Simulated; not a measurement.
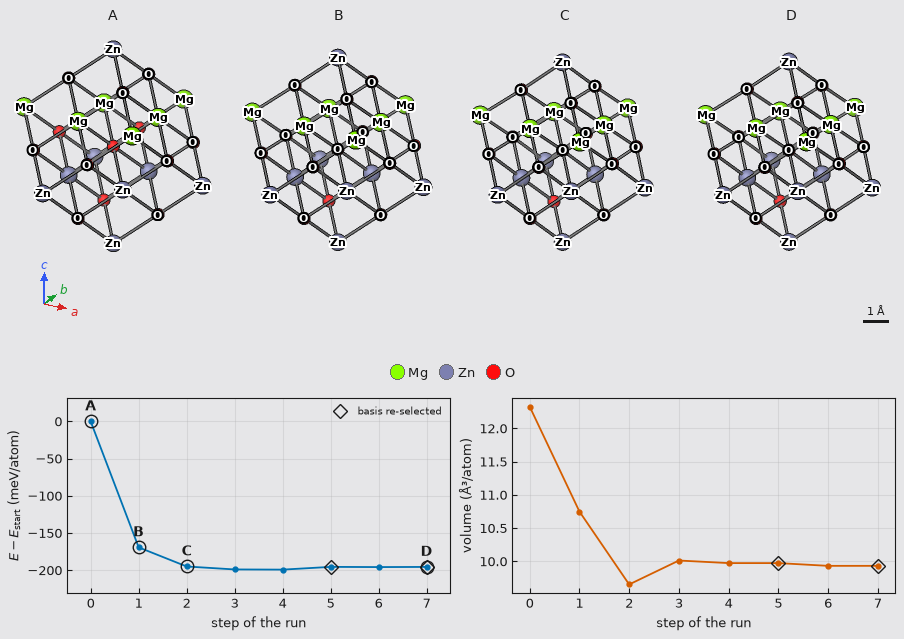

Frames of a relaxation of crystalline Mg₂Zn₃O₅ (a generated structure, set up in R-3m) (coarse preliminary run), marked on the history of the run. Style: ball-and-stick. Shown: the atoms within 4.2 Å of the atom that moves most (axes of the conventional cell (3 times the calculation's cell)), slightly off an axis. Lengths and directions refer to the drawn axes.

Theory: DFT PBE, scalar-relativistic, plane waves, PAW.

Input
```yaml
crystal:
  lattice:
    - [1.63351554, 0.94311064, 13.33759856]
    - [-1.63351554, 0.94311064, 13.33759856]
    - [0.0, -1.88622128, 13.33759856]
  atoms:
    - { symbol: Mg, position: [0.9, 0.9, 0.9] }
    - { symbol: Mg, position: [0.1, 0.1, 0.1] }
    - { symbol: Zn, position: [0.3, 0.3, 0.3] }
    - { symbol: Zn, position: [0.5, 0.5, 0.5] }
    - { symbol: Zn, position: [0.7, 0.7, 0.7] }
    - { symbol: O, position: [0.6, 0.6, 0.6] }
    - { symbol: O, position: [0.2, 0.2, 0.2] }
    - { symbol: O, position: [0.8, 0.8, 0.8] }
    - { symbol: O, position: [0.4, 0.4, 0.4] }
    - { symbol: O, position: [0.0, 0.0, 0.0] }
basis:
  ecutwfc: 420
kpoints:
  mp_grid: { grid: [6, 6, 6] }
hamiltonian:
  xc: pbe
scf:
  occupations: { method: gaussian, width: 0.1 }
  lower_state_search: "off"
output:
  forces: true
  stress: true
  eigenvalues: true
relax:
  adjacent_minimum: "off"
  f_tol: 0.04
  max_steps: 70
  cell: { stress_tol: 0.4 }
```

Launched with:
```bash
dft run input.yaml --threads 4 --pin off --max-ram 8192MiB --backend cpu --events-out ev --progress --plain --runs-dir out
```

### Describe the path.

Over 5 accepted moves (7 points after the start) the energy falls by 195 meV per atom. The largest force component goes from 0.31 to 0.0058 eV/Å. Pressure: −21.29 GPa at the start and 0.06 GPa at the end. The SCF was repeated twice at an unchanged geometry on a basis and grid sized afresh for the cell, which shifted the energy by 3.7 meV per atom at most. The largest moves relative to the cell, 0.052 Å, are those of O6 and O9. O9 goes along +c. Largest moves by element: O 0.052 Å, Zn 0.018 Å, Mg 0.009 Å. The volume changes by −19.4 %, with a = b 3.267 → 3.046 Å (−6.8 %), c 40.013 → 37.097 Å (−7.3 %). Near-neighbour distances that change, for instance: Mg2–O8 2.310 → 2.126 Å, Zn3–O10 2.310 → 2.160 Å, Zn4–O8 2.310 → 2.169 Å. The space group stays R-3m (No. 166). Energy changes below include the shifts from bases selected anew. From step 0 to 1: O atoms move most (0.02 Å), volume −12.8 %, energy −169 meV per atom. From step 1 to 2: O atoms move most (0.04 Å), volume −10.2 %, energy −25.7 meV per atom. From step 2 to 7: volume +2.9 %, energy −0.6 meV per atom.

```csv
step,"E − E(0), meV/atom","largest force component, eV/Å","pressure, GPa","volume, Å³/atom",note
0,0.00,0.3064,-21.29,12.329,
1,-169.15,0.2151,-9.97,10.751,
2,-194.83,0.0931,5.43,9.654,
3,-198.82,0.0073,-0.64,10.014,
4,-199.06,0.0053,-0.04,9.975,
5,-195.37,0.0018,-0.59,9.975,"same geometry, new basis"
6,-195.63,0.0059,0.08,9.934,
7,-195.44,0.0058,0.06,9.934,"same geometry, new basis"
```

The PBE cell relaxation behind this (10 atoms in its input) took 65 s of wall time on 4 threads of Intel Xeon at 2.5 GHz (Skylake/Cascade Lake), with a peak memory of 0.62 GiB. The host was shared, so the time is rough. The program was a development build.
